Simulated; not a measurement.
## Band-structure calculation of Ge₂Si (part 2 of 2)

The same run, continued: Ge₂Si (P-3m1, 6 atoms in the cell); DFT HSE06, scalar-relativistic, plane waves, PAW, no spin polarisation; cutoff 420 eV, 6×6×2 k-mesh, Gaussian smearing of 0.02 eV. The structure was made by a generator, so it may or may not be a known phase.

Geometry of the input (Å; fractional positions):
```
3.9955  -0.0000  0.0000
-1.9978  3.4602  0.0000
0.0000  0.0000  9.7871
Si 0.3333  0.6667  0.7915
Si 0.6667  0.3333  0.2085
Ge 0.6667  0.3333  0.4559
Ge 0.0000  0.0000  0.1276
Ge 0.3333  0.6667  0.5441
Ge 0.0000  0.0000  0.8724
```

**Output, continued**
```
--- Per-component energies (eV) ---
  E_band       = -787.892429
  E_kinetic    = 519.885796
  E_local      = -10739.261028  (includes V_loc(G=0)·N_el)
  E_nonlocal   = 1728.651150
  E_hartree    = 4741.834961
  E_xc         = -332.097272
  E_vxc        = -282.452029  (∫ρ·V_xc dr)
  E_exx        = -228.862072  (= α·E_x^exact, valence–valence)
  E_paw        = -8961.417017  (= ΣΔE_a)
  E_vpaw       = -1040.659514  (= ΣTr[D̂ρ^β])
  E_aug_tail   = 0.001197  (compensation charges beyond the density's cutoff)
  E_ewald      = -5183.004638
  E_core_change = -1.579727  (= ΣΔE_core)
  E_smearing   = -0.000000  (= −TS)
  E_closure    = -0.000000  (closes the sum)
  Σ components = -18455.848651   (vs F -18455.848651, Δ=0.00e0)
--- Forces (eV/Å), atoms counted from 1 ---
  atom   1  Si    -0.00000000    -0.00000000    -0.00097016
  atom   2  Si     0.00000000     0.00000000     0.00097016
  atom   3  Ge    -0.00000000    -0.00000000     0.06206422
  atom   4  Ge    -0.00000000    -0.00000000    -0.03951084
  atom   5  Ge     0.00000000     0.00000000    -0.06206422
  atom   6  Ge     0.00000000     0.00000000     0.03951084
  max |Σ_I F_I| component: 4.63e-17 eV/Å
--- Stress (GPa, compression-positive) ---
       -2.204573       0.000000      -0.000000
        0.000000      -2.204573      -0.000000
       -0.000000      -0.000000      -2.531380
  P = ⅓ Tr σ = -2.3135 GPa (-23.135 kbar)
--- Band table (eV; the first three rows and the last of 14) ---
  k-point 0: bands = ["-20.6006", "-20.5669", "-20.5669", "-20.5207", "-20.5207", "-20.4923", "-20.4923", "-20.4873", "-20.4873", "-20.4724", "-20.4724", "-20.4396", "-20.4396", "-20.4297", "-20.4276", "-20.4048", "-20.3230", "-20.3230", "-20.2950", "-20.2950", "-6.4471", "-5.1605", "-4.9103", "0.5997", "1.1381", "5.8033", "5.8033", "6.0112", "6.0112", "7.0867", "7.1357", "7.1357", "8.3906", "8.4556", "8.8185", "10.2744", "10.2744", "10.3438", "11.3043"]
  k-point 1: bands = ["-20.6006", "-20.5669", "-20.5669", "-20.5207", "-20.5207", "-20.4925", "-20.4925", "-20.4871", "-20.4871", "-20.4725", "-20.4725", "-20.4397", "-20.4397", "-20.4297", "-20.4276", "-20.4048", "-20.3230", "-20.3230", "-20.2950", "-20.2950", "-6.1435", "-6.0059", "-4.1107", "-0.8352", "4.0749", "4.1579", "5.6475", "5.6475", "6.4378", "6.4378", "6.7688", "6.7688", "8.2649", "9.1163", "9.1200", "10.9148", "10.9148", "10.9521", "10.9521"]
  k-point 2: bands = ["-20.5997", "-20.5727", "-20.5668", "-20.5216", "-20.5208", "-20.4877", "-20.4858", "-20.4856", "-20.4768", "-20.4726", "-20.4708", "-20.4402", "-20.4397", "-20.4379", "-20.4184", "-20.4036", "-20.3389", "-20.3342", "-20.2914", "-20.2858", "-6.1174", "-4.8419", "-4.5841", "0.5142", "1.0924", "3.8221", "4.4099", "4.5543", "5.0478", "5.8344", "6.4343", "6.5635", "9.4882", "9.5249", "9.8733", "10.5075", "11.2546", "11.4777", "11.8311"]
  k-point 13: bands = ["-20.5992", "-20.5966", "-20.5230", "-20.5230", "-20.5149", "-20.5149", "-20.4843", "-20.4843", "-20.4690", "-20.4690", "-20.4408", "-20.4408", "-20.4175", "-20.4175", "-20.4135", "-20.4006", "-20.3991", "-20.3325", "-20.3325", "-20.2571", "-3.3590", "-3.0451", "-3.0451", "-1.3898", "-0.7941", "-0.7941", "2.7419", "2.7419", "2.9217", "4.1118", "4.1118", "4.2025", "10.7792", "10.9941", "10.9941", "11.3408", "11.3408", "11.4138", "13.7262"]
--- Löwdin populations: 6 sites ---
  site symbol       q [e]
     0     Si      3.9015
     1     Si      3.9015
     2     Ge     13.9972
     3     Ge     14.0227
     4     Ge     13.9972
     5     Ge     14.0227
  spilling = 0.002459 (of n_electrons = 64.000000)
```

**File populations.tsv**
```
# site	symbol	l	j	q
# orbitals = lowdin
# n_electrons = 64.000000
# spilling = 0.002459
0	Si	0_3S	-	1.211943
0	Si	1_3P	-	2.689525
1	Si	0_3S	-	1.211943
1	Si	1_3P	-	2.689525
2	Ge	0_4S	-	1.286632
2	Ge	1_4P	-	2.713350
2	Ge	2_3D	-	9.997172
3	Ge	0_4S	-	1.289195
3	Ge	1_4P	-	2.736384
3	Ge	2_3D	-	9.997113
4	Ge	0_4S	-	1.286632
4	Ge	1_4P	-	2.713350
4	Ge	2_3D	-	9.997172
5	Ge	0_4S	-	1.289195
5	Ge	1_4P	-	2.736384
5	Ge	2_3D	-	9.997113
```

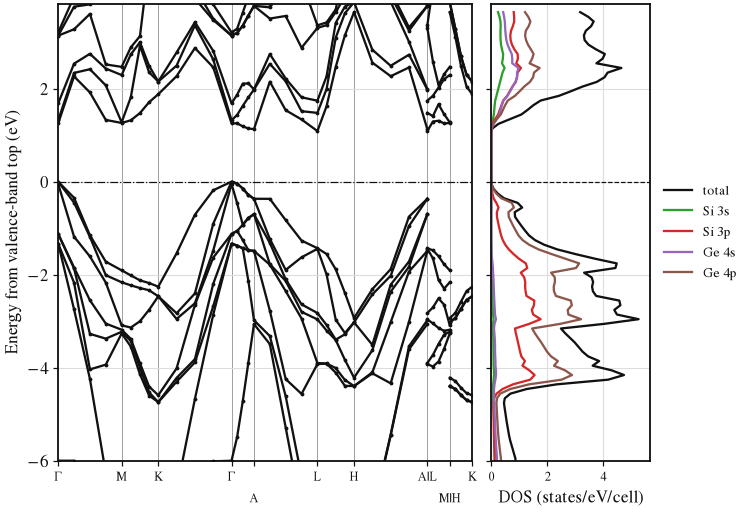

Fig. 1: Band structure along Γ–M–K–Γ–A–L–H–A|L–M|H–K and density of states (projected on Löwdin-orthogonalised atomic shells), with energies from the valence-band top. There is a gap of 1.09 eV on this path, indirect, from Γ to L.

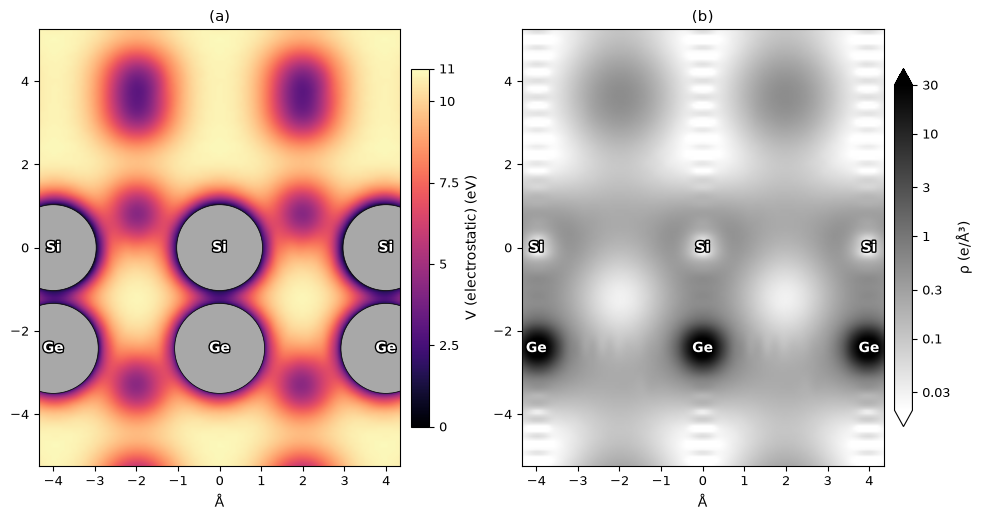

Fig. 2: (a) electrostatic potential (local pseudopotential plus Hartree) felt by an electron; (b) valence pseudo-density on the (100) plane of the conventional cell. Grey discs, where drawn, cover atomic cores. Si–Ge (2.42 Å): ρ is about 0.56 e/Å³ halfway. The density dies away to nearly zero in the voids. Outside the cores the potential energy rises away from the atoms and is highest about 2.4 Å from the nearest atoms; outside the discs it spans about 10 eV, and its zero is arbitrary. In a PAW calculation such maps are meaningful between the atoms, not at the nuclei.

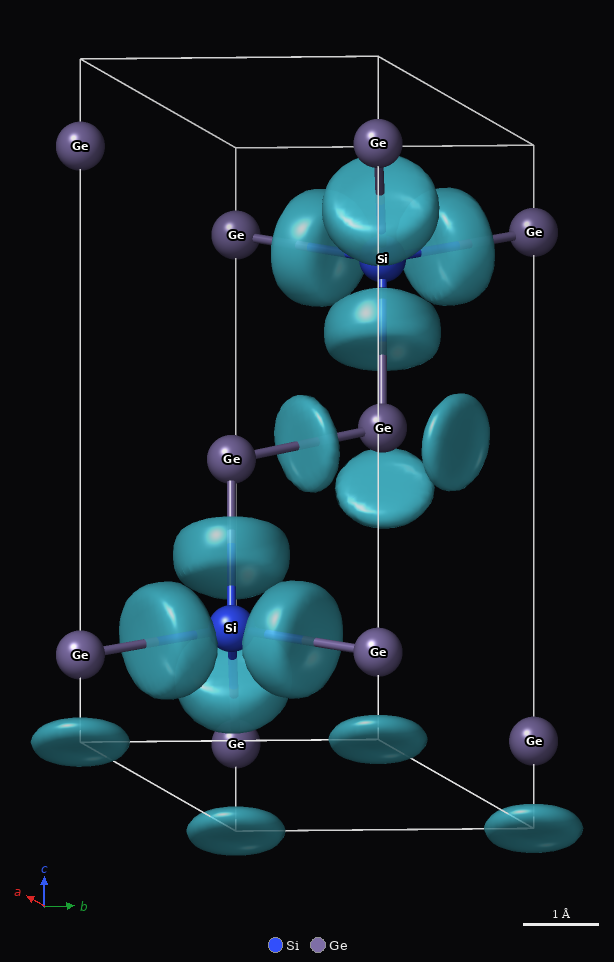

Fig. 3: Isosurface of the electron localisation function at 0.7 (cyan), seen at an oblique angle. Only the valence region is drawn (cores and ρ < 0.01 e/Å³ removed). Sticks mark near contacts. The outline is the cell set on symmetry axes. The ELF exceeds this value in four regions between bonded Ge–Ge atoms (shared pairs) and eight regions between bonded Ge–Si atoms (shared pairs), counted in one cell of 6 atoms.  Values along some short contacts: Si–Ge (2.42 Å): the ELF peaks at about 0.95 between the atoms, as expected for localised, shared-pair bonding.

**Summary**

| quantity | value |
| --- | --- |
| outcome | converged |
| space group (tolerance 0.01 Å) | P-3m1 (164) |
| electrons treated | 64 |
| free energy | −18455.8487 eV |
| Fermi energy | 7.680 eV |
| gap on the k-point mesh | 1.09 eV |
| gap on the band path | 1.09 eV |
| pressure | −2.31 GPa |
| largest force (length of the vector) | 0.062 eV/Å |
| hardware | 4 threads of Arm Neoverse V2, 240 GiB of memory available, shared host |
| wall time | 7 min (CPU time 26 min) |
| peak memory | 2.3 GiB |

**Notes**

The program warns: the exchange loop's threshold is looser than advised for the stress; the SCF threshold is looser than advised for the printed stress.
